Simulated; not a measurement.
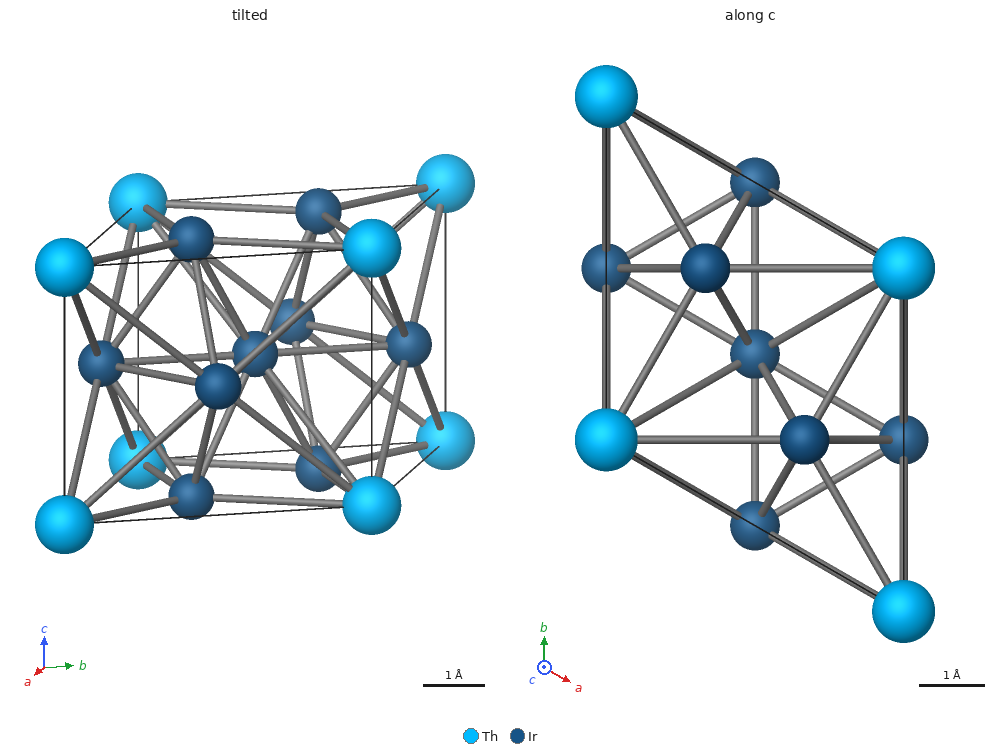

The structure above is drawn in ball-and-stick style and viewed slightly off an axis and along the c axis. The lines enclose the conventional unit cell; boundary atoms appear with their images. Cell: a = 5.33 Å, b = 5.33 Å, c = 4.37 Å, α = 90.00°, β = 90.00°, γ = 120.00°.

Origin of the cell: a structure type known for this compound. Earlier steps of the study may have refined or changed the cell and positions. The program was used for an electronic-structure calculation on it.

Question: What structure is drawn here?

Answer: The stoichiometry is ThIr$_{5}$. The symmetry is that of P6/mmm (No. 191), on a primitive hexagonal lattice. The prototype is CaCu₅ type. It has 6 atoms to the cell (1 Th, 5 Ir). The neighbours of Th are 18 Ir at about 3.1 to 3.4 Å. Not all metal-metal contacts are counted. The bonds build a three-dimensional framework.

Electronic-structure method: DFT PBE, scalar-relativistic, plane waves, PAW. Parameters: E_cut = 420 eV, k-grid 6×6×8, Gaussian smearing of 0.05 eV, no spin polarisation.

Question: What does the calculation say: metal or gapped?

Answer: A metal: bands cross the Fermi level.

Question: Predict the Bader charges.

Answer: Th +1.96 e; Ir -0.44 to -0.36 e.

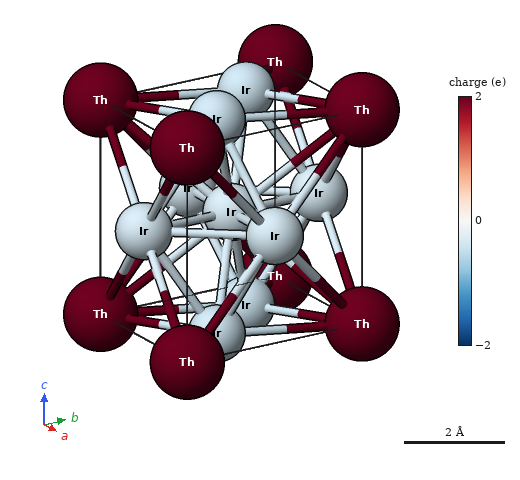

The atoms coloured by those charges. The run's cell of 6 atoms is drawn.

Question: Has the structure come to rest?

Answer: Yes. All forces vanish to within 0.01 eV/Å. The pressure is 0.0 GPa, close to zero.

Cost: the PBE single point behind this (6 atoms in its input) needed 39 s of wall time on 4 threads of AMD EPYC 7R43 (Zen 3), with a peak memory of 0.98 GiB. Launch command: `dft run input.yaml --threads 4 --pin off --max-ram 8192MiB --backend cpu --events-out ev --progress --plain --runs-dir out`. The host was shared with other jobs. The program was a development build.
